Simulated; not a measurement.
# BeSe: geometry relaxation (part 2 of 2)

BeSe (F-43m, 2 atoms in the cell); DFT with r2SCAN, PAW plane waves, no spin polarisation; cutoff 500 eV, 9×9×9 k-mesh, Fermi–Dirac smearing. The structure is a generated one, with these elements put on the sites of a known structure type; it need not be a known phase.

Geometry of the input (Å; fractional positions):
```
0.0000  2.5619  2.5619
2.5619  0.0000  2.5619
2.5619  2.5619  0.0000
Be 0.0000  0.0000  0.0000
Se 0.2500  0.2500  0.2500
```

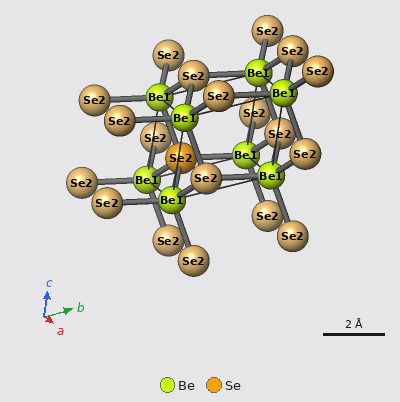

*The geometry at step 1 of the log (ball-and-stick view of the cell of the calculation, seen slightly off an axis; neighbours outside the cell are drawn fainter; atoms are numbered from 1 in the order of the input).*

Log, continued:
```
SCF iter   1: F=-5573.314731 eV  HF=-5573.312408 eV  |F-HF|=2.32e-3  |Δ(HF+E_count)|=         —  Δρ=2.10e-3  dr2=2.29e-3  dr2_τ=9.28e-4  ethr=1.27e-5  ⟨swp⟩=1.2  Hψ=3379  notcnv=0
preconditioner: auto → none  [insulator: Δε(μ)=3.072 eV  Ē_g=13.241 eV  σ=0.100 eV  W_gap=1.00  n_scr=8 (ndim 8)  ℏωp=18.4 eV  f_vac=0.005  D(μ)=0.00/eV (n_scr^D=0)  ε∞_Penn≈2.9]
SCF iter   2: F=-5573.315195 eV  HF=-5573.315242 eV  |F-HF|=4.65e-5  |Δ(HF+E_count)|=   2.83e-3  Δρ=8.46e-4  dr2=3.54e-4  dr2_τ=2.93e-6  ethr=1.27e-5  ⟨swp⟩=2.0  Hψ=772  notcnv=0
SCF iter   3: F=-5573.315217 eV  HF=-5573.315225 eV  |F-HF|=7.69e-6  |Δ(HF+E_count)|=   1.72e-5  Δρ=1.86e-4  dr2=1.30e-5  dr2_τ=1.72e-6  ethr=1.97e-6  ⟨swp⟩=2.0  Hψ=712  notcnv=0
SCF iter   4: F=-5573.315222 eV  HF=-5573.315221 eV  |F-HF|=5.09e-8  |Δ(HF+E_count)|=   3.19e-6  Δρ=3.98e-5  dr2=2.24e-7  dr2_τ=2.51e-8  ethr=7.25e-8  ⟨swp⟩=2.0  Hψ=767  notcnv=0
SCF iter   5: F=-5573.315222 eV  HF=-5573.315222 eV  |F-HF|=3.14e-8  |Δ(HF+E_count)|=   1.06e-7  Δρ=1.93e-5  dr2=5.83e-8  dr2_τ=2.83e-9  ethr=1.11e-9  ⟨swp⟩=8.3  Hψ=3290  notcnv=0
SCF 2 converged in 5 iterations: F = -5573.315222 eV  dr2 = 5.83e-8
  Residual-converged pass: ⟨swp⟩=1.0  Hψ=595  notcnv=0  max |occ|·‖R‖ = 7.1e-9 eV (tolerance 1.0e-8 eV)  dr2=5.83e-8  dr2_τ=2.83e-9  dr2_onsite=3.22e-9  max |Δocc| = 2.1e-18
relax step   2: F+E_penalty+E_count = -5573.31522164 eV  Δ(F+E_penalty+E_count) = +2.107e-2 eV  max|allowed force component| = 7.676e-17 eV/Å  Δτ_max = 0.0000 Å  P = +4.738 GPa  Ω = 32.593 Å³  energy of the carried Pulay correction = +3.318e-5 eV  (5 SCF iters, dr2 threshold 2.00e-7 eV, accepted)
Crystal: 2 atoms, lattice volume = 32.502 Å³
iter 1 solved again at ethr=1.11e-7 eV; its pass at ethr=3.10e-3 eV (dr2=2.00e-5 eV) is discarded
SCF iter   1: F=-5573.312449 eV  HF=-5573.312428 eV  |F-HF|=2.08e-5  |Δ(HF+E_count)|=         —  Δρ=1.92e-4  dr2=1.92e-5  dr2_τ=7.59e-6  ethr=1.11e-7  ⟨swp⟩=2.0  Hψ=2971  notcnv=0
preconditioner: auto → none  [insulator: Δε(μ)=3.085 eV  Ē_g=13.258 eV  σ=0.100 eV  W_gap=1.00  n_scr=8 (ndim 8)  ℏωp=18.4 eV  f_vac=0.009  D(μ)=0.00/eV (n_scr^D=0)  ε∞_Penn≈2.9]
SCF iter   2: F=-5573.312453 eV  HF=-5573.312453 eV  |F-HF|=2.54e-7  |Δ(HF+E_count)|=   2.48e-5  Δρ=7.82e-5  dr2=3.04e-6  dr2_τ=2.81e-8  ethr=1.07e-7  ⟨swp⟩=2.0  Hψ=589  notcnv=0
SCF iter   3: F=-5573.312453 eV  HF=-5573.312453 eV  |F-HF|=6.90e-8  |Δ(HF+E_count)|=   5.24e-9  Δρ=1.91e-5  dr2=1.26e-7  dr2_τ=1.66e-8  ethr=9.54e-10  ⟨swp⟩=5.9  Hψ=2509  notcnv=0
SCF 3 converged in 3 iterations: F = -5573.312453 eV  dr2 = 1.26e-7
relax step   3: F+E_penalty+E_count = -5573.31245314 eV  Δ(F+E_penalty+E_count) = +2.768e-3 eV  max|allowed force component| = 7.170e-17 eV/Å  Δτ_max = 0.0000 Å  P = +5.011 GPa  Ω = 32.502 Å³  energy of the carried Pulay correction = +3.614e-5 eV  (3 SCF iters, dr2 threshold 1.72e-7 eV, accepted)
Initial wavefunctions: pseudopotential atomic-orbital guess (no wavefunctions were taken with the density)
iter 1 solved again at ethr=2.41e-7 eV; its pass at ethr=3.10e-3 eV (dr2=4.34e-5 eV) is discarded
SCF iter   1: F=-5573.312415 eV  HF=-5573.312415 eV  |F-HF|=2.50e-8  |Δ(HF+E_count)|=         —  Δρ=2.27e-5  dr2=1.28e-7  dr2_τ=3.06e-8  ethr=2.41e-7  ⟨swp⟩=2.4  Hψ=4033  notcnv=0
preconditioner: auto → none  [insulator: Δε(μ)=3.087 eV  Ē_g=13.258 eV  σ=0.100 eV  W_gap=1.00  n_scr=8 (ndim 8)  ℏωp=18.4 eV  f_vac=0.009  D(μ)=0.00/eV (n_scr^D=0)  ε∞_Penn≈2.9]
SCF iter   2: F=-5573.312416 eV  HF=-5573.312416 eV  |F-HF|=2.10e-8  |Δ(HF+E_count)|=   9.17e-7  Δρ=8.17e-6  dr2=9.66e-9  dr2_τ=1.46e-9  ethr=7.13e-10  ⟨swp⟩=2.4  Hψ=765  notcnv=0
SCF iter   3: F=-5573.312416 eV  HF=-5573.312416 eV  |F-HF|=3.99e-9  |Δ(HF+E_count)|=   1.81e-8  Δρ=3.59e-6  dr2=1.73e-9  dr2_τ=2.49e-10  ethr=5.37e-11  ⟨swp⟩=2.0  Hψ=542  notcnv=0
SCF iter   4: F=-5573.312416 eV  HF=-5573.312416 eV  |F-HF|=1.27e-11  |Δ(HF+E_count)|=   4.25e-9  Δρ=2.80e-7  dr2=1.52e-11  dr2_τ=8.40e-13  ethr=1.00e-12  ⟨swp⟩=4.0  Hψ=2135  notcnv=0
SCF 4 converged in 4 iterations: F = -5573.312416 eV  dr2 = 1.52e-11
relax step   4: F+E_penalty+E_count = -5573.31241604 eV  Δ(F+E_penalty+E_count) = +3.710e-5 eV  max|allowed force component| = 7.214e-17 eV/Å  Δτ_max = 0.0000 Å  P = +5.012 GPa  Ω = 32.502 Å³  stress off target by 1.15e-2 GPa  SCF on the basis re-selected at this cell (its energy is not comparable with the rows above)  (4 SCF iters)
basis re-selected at this cell: Δ(F+E_penalty+E_count) = +3.710e-5 eV, ΔP = +0.000 GPa vs the last step (what re-selecting the basis moved, of the pressure what is left beyond the Pulay correction that the steps carried, after the strain that the cell walked since its last selection, with what the two solves' SCF thresholds leave and, on support functions, any second-order correction that the steps lacked; it is no measure of the basis error at this ecutwfc). This SCF's stress stands 1.15e-2 GPa from its target on what of the cell is left free (relax.cell.stress_tol is 5.00e-2 GPa) and its largest allowed force component is 7.21e-17 eV/Å (relax.f_tol is 3.00e-2 eV/Å): within both
SCF converged after 4 iterations
Free energy (F): -5573.312416 eV
Harris-Foulkes:  -5573.312416 eV  (|F-HF|=1.27e-11)
Internal energy: -5573.312416 eV  (E = F + TS)
E sigma→0 (E₀):  -5573.312416 eV
Entropy (-TS):   -0.000000 eV (-0.000 meV/atom)
Fermi energy:    8.902503 eV
--- Per-component energies (eV) ---
  E_band       = -387.297735
  E_kinetic    = 141.010684
  E_local      = -2479.881035  (includes V_loc(G=0)·N_el)
  E_nonlocal   = -591.944567
  E_hartree    = 1229.935312
  E_xc         = -118.291856
  E_vxc        = -129.358763  (∫ρ·V_xc dr)
  E_paw        = -1985.216668  (= ΣΔE_a)
  E_vpaw       = 206.974903  (= ΣTr[D̂ρ^β])
  E_aug_tail   = -0.000211  (compensation charges beyond the density's cutoff)
  E_vtau       = 6.030753  (kinetic-family band-sum trace: ∫τ·v_τ [+ j·A + Jᵃ·Aᵃ] dr)
  E_ewald      = -1767.147278
  E_core_change = -1.776797  (= ΣΔE_core)
  E_smearing   = -0.000000  (= −TS)
  E_closure    = -0.000000  (closes the sum)
  Σ components = -5573.312416   (vs F -5573.312416, Δ=0.00e0)
--- Forces (eV/Å), atoms counted from 1 ---
  atom   1  Be     0.00000000    -0.00000000    -0.00000000
  atom   2  Se    -0.00000000    -0.00000000    -0.00000000
  max |Σ_I F_I| component: 1.52e-16 eV/Å
--- Stress (GPa, compression-positive) ---
        5.011526       0.000000      -0.000000
        0.000000       5.011526       0.000000
        0.000000       0.000000       5.011526
  P = ⅓ Tr σ = 5.0115 GPa (50.115 kbar)
--- Band table (eV; the first three rows and the last of 35) ---
  k-point 0: bands = ["-40.1264", "-40.1264", "-40.1264", "-40.1169", "-40.1169", "-7.3010", "7.3524", "7.3524", "7.3524", "12.8456", "12.9311", "12.9311", "12.9311"]
  k-point 1: bands = ["-40.1263", "-40.1263", "-40.1263", "-40.1169", "-40.1169", "-7.1638", "6.2210", "7.1674", "7.1674", "12.7596", "13.2444", "13.2444", "14.1759"]
  k-point 2: bands = ["-40.1261", "-40.1259", "-40.1259", "-40.1169", "-40.1169", "-6.7796", "4.2123", "6.7743", "6.7743", "12.6516", "13.8053", "13.8053", "16.2988"]
  k-point 34: bands = ["-40.1256", "-40.1251", "-40.1240", "-40.1172", "-40.1163", "-5.2326", "2.4669", "3.2585", "4.0924", "13.7481", "14.8254", "15.5451", "17.3550"]
--- Relaxed structure (3 steps of the walk, 3 accepted, 1 SCFs on fresh bases) ---
  F+E_penalty+E_count = -5573.31241604 eV   max|allowed force component| = 7.214e-17 eV/Å   (the final SCF, on the basis selected at the relaxed cell)
  cell:  # Å, volume = 32.5018 Å³
    - [2.5646042439007685e-33, 2.5329449343046297, 2.5329449343046297]
    - [2.5329449343046297, 5.011975123450931e-33, 2.5329449343046297]
    - [2.5329449343046297, 2.5329449343046297, 6.725891083422178e-33]
  atoms:
    - { symbol: Be, position: [-8.95836381324619e-34, 5.575485170481895e-34, 1.0963032638587994e-33] }
    - { symbol: Se, position: [0.25, 0.25, 0.25] }
--- Löwdin populations: 2 sites ---
  site symbol       q [e]
     0     Be      0.5903
     1     Se     17.1000
  spilling = 0.017204 (of n_electrons = 18.000000)
--- Bader charges: 2 sites ---
  site symbol  charge [e]  shift [e]
     0     Be      1.6358     0.0001
     1     Se     -1.6358     0.0001
  estimated error of the sums over rays = 2.1e-4 e
```

Trajectory as extended XYZ (Å, eV, eV/Å), 4 frames, from step=1 to step=4:
```
2
Lattice="0.0000 2.5619 2.5619 2.5619 0.0000 2.5619 2.5619 2.5619 0.0000" Properties=species:S:1:pos:R:3:forces:R:3 step=1 energy=-5573.33630 pressure_GPa=1.85
Be    0.0000    0.0000    0.0000    0.0000   0.0000   0.0000
Se    1.2810    1.2810    1.2810    0.0000   0.0000   0.0000
2
Lattice="0.0000 2.5353 2.5353 2.5353 0.0000 2.5353 2.5353 2.5353 0.0000" Properties=species:S:1:pos:R:3:forces:R:3 step=2 energy=-5573.31522 pressure_GPa=4.74
Be    0.0000    0.0000    0.0000    0.0000   0.0000   0.0000
Se    1.2677    1.2677    1.2677    0.0000   0.0000   0.0000
2
Lattice="0.0000 2.5329 2.5329 2.5329 0.0000 2.5329 2.5329 2.5329 0.0000" Properties=species:S:1:pos:R:3:forces:R:3 step=3 energy=-5573.31245 pressure_GPa=5.01
Be    0.0000    0.0000    0.0000    0.0000   0.0000   0.0000
Se    1.2665    1.2665    1.2665    0.0000   0.0000   0.0000
2
Lattice="0.0000 2.5329 2.5329 2.5329 0.0000 2.5329 2.5329 2.5329 0.0000" Properties=species:S:1:pos:R:3:forces:R:3 step=4 energy=-5573.31242 pressure_GPa=5.01
Be    0.0000    0.0000    0.0000    0.0000   0.0000   0.0000
Se    1.2665    1.2665    1.2665    0.0000   0.0000   0.0000
```

Key numbers:

```json
{"quantity": "outcome", "value": "converged"}
{"quantity": "space group (tolerance 0.01 Å)", "value": "F-43m (216)"}
{"quantity": "electrons treated", "value": "18"}
{"quantity": "free energy", "value": "−5573.3124 eV"}
{"quantity": "Fermi energy", "value": "8.903 eV"}
{"quantity": "pressure", "value": "5.01 GPa"}
{"quantity": "final volume", "value": "32.50 Å³"}
{"quantity": "electronic character", "value": "gap of 3.09 eV"}
{"quantity": "largest force (length of the vector) at the end", "value": "under 0.001 eV/Å"}
{"quantity": "final cell", "value": "a = 3.582 Å, b = 3.582 Å, c = 3.582 Å, α = 60.00°, β = 60.00°, γ = 60.00°"}
{"quantity": "hardware", "value": "2 threads of Arm Neoverse V1, 24 GiB of memory available, shared host"}
{"quantity": "wall time", "value": "20 s (CPU time 39 s)"}
{"quantity": "peak memory", "value": "0.42 GiB"}
```

Notes:

The cell was relaxed to the target pressure of the input; what is minimised is then the enthalpy E + pV.
